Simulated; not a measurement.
System: Sn, space group P6/mmm (No. 191).

Starting cell:
```
CELL_PARAMETERS angstrom
5.69699 0.00000 0.00000
-2.84849 4.93374 0.00000
0.00000 0.00000 3.30969
ATOMIC_POSITIONS crystal
Sn 0.00000 0.00000 0.00000
Sn 0.33333 0.66667 0.50000
Sn 0.66667 0.33333 0.50000
```

Input of one of the runs behind the figure:
```
crystal:
  lattice:
    - [5.61999395, 0.0, 0.0]
    - [-2.809996975, 4.8670575298, 0.0]
    - [0.0, 0.0, 3.2649614341]
  atoms:
    - { symbol: Sn, position: [1.0, 1.0, 0.0] }
    - { symbol: Sn, position: [0.3333333333, 0.6666666667, 0.5] }
    - { symbol: Sn, position: [0.6666666667, 0.3333333333, 0.5] }
hamiltonian:
  xc: blyp
  pseudopotentials:
    kind: paw
    paw:
      Sn: "pseudopotentials/Sn.paw"
basis:
  ecutwfc: 420
  fft_grid_basis: typed
kpoints:
  mp_grid: { grid: [7, 7, 11], shift: [0, 0, 0] }
magnetization:
  spin_polarized: false
scf:
  occupations: { method: fermi_dirac, width: 0.1 }
  lower_state_search: "off"
output:
  stress: true
  write_density: true
  write_potential: true
  elf: true
  volumetric_format: npy
```

How it was computed, with an electronic-structure code: plane-wave DFT, scalar-relativistic PAW made under PBE with cores redone for the functional, no dispersion; the given relaxed cell is scaled uniformly, energy at zero smearing counts from the unscaled cell, pressure at the given Fermi-Dirac smearing is positive in compression. Level: BLYP, no spin polarisation.

| setting | value |
| --- | --- |
| wave cutoff | 420 eV |
| smearing width | 0.1 eV |
| k mesh | 7×7×11 |

V(given) is 31.01 Å³/atom.

What does the calculation give for the energy change per atom and pressure against V/V(given)? The V/V(given) takes the values 0.88, 0.92, 0.96, 1.00, 1.04, 1.08, 1.12.

A third-order Birch–Murnaghan fit gives V0 = 30.92 Å³/atom, B0 = 34.5 GPa and B′ = 4.7. The energy change per atom is 58.13 meV at V/V(given) 0.88 and 40.51 meV at 1.12; the lowest computed point is at V/V(given) 1.00 (0.00 meV), and no other minimum shows. The pressure falls from 5.76 GPa at V/V(given) 0.88 to −3.00 GPa at 1.12, and changes sign near 1.00.

```tsv
V/V(given)	energy change per atom (meV)	pressure (GPa)
0.88	58.13	5.76
0.92	23.18	3.36
0.96	4.92	1.46
1.00	0.00	-0.06
1.04	5.69	-1.27
1.08	19.78	-2.23
1.12	40.51	-3.00
```

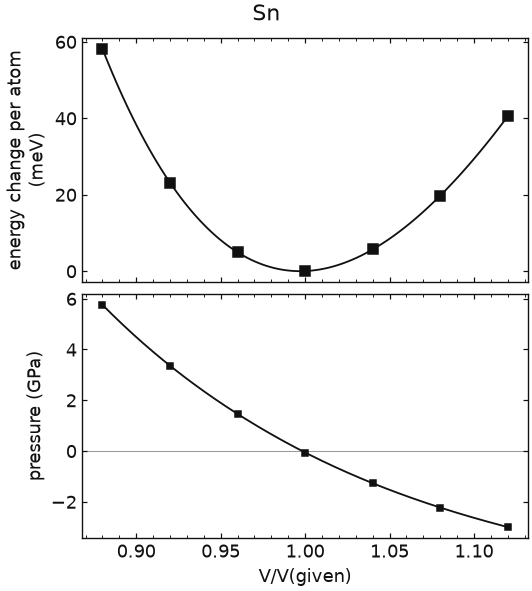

Run times: 7 timed runs behind this (BLYP equation of state; inputs of 3 atoms) took 3.1 to 4.9 s of wall time each (median 4.2 s), on 2 threads of Intel Xeon Platinum 8488C (Sapphire Rapids). The hosts were shared, so the times are rough. The program was a development build.
